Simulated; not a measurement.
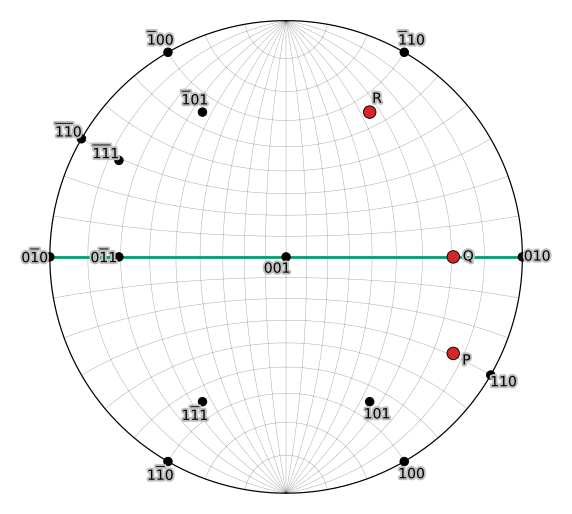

Stereographic projection of plane normals (upper hemisphere) centred on (0 0 1). Crystal: ThAs, the geometry relaxed at fixed volume with the program, DFT PBEsol, scalar-relativistic, plane waves, PAW; the starting structure was generated, so it need not be a known form of this composition. The drawing is computed from the coordinates (standard cell, symmetry found to 0.002 Å).

a = 4.255 Å, b = 4.255 Å, c = 10.447 Å, α = 90.00°, β = 90.00°, γ = 120.00°.

> Index the poles marked P, Q, R.

P is (1 1 1), in four indices (1 1 −2 1), 78.5° from the centre; Q is (0 1 1), in four indices (0 1 −1 1), 70.6° from the centre; R is (−1 1 1), in four indices (−1 1 0 1), 70.6° from the centre.

> Which zone does the coloured great circle trace?

The zone [1 0 0]: its poles satisfy h = 0.

> What is the angle between the normals of (0 1 0) and (1 0 1), and what are their d_hkl = 1/|g|?

61.9°; d = 3.685 Å and 3.475 Å.

Timing: the PBEsol fixed-volume relaxation behind this (2 atoms in its input) took 4.7 s of wall time on 4 threads (processor not recorded). Command: `dft run input.yaml --threads 4 --pin off --max-ram 4096MiB --backend cpu --events-out ev --progress --plain --runs-dir out`. The program was a development build.
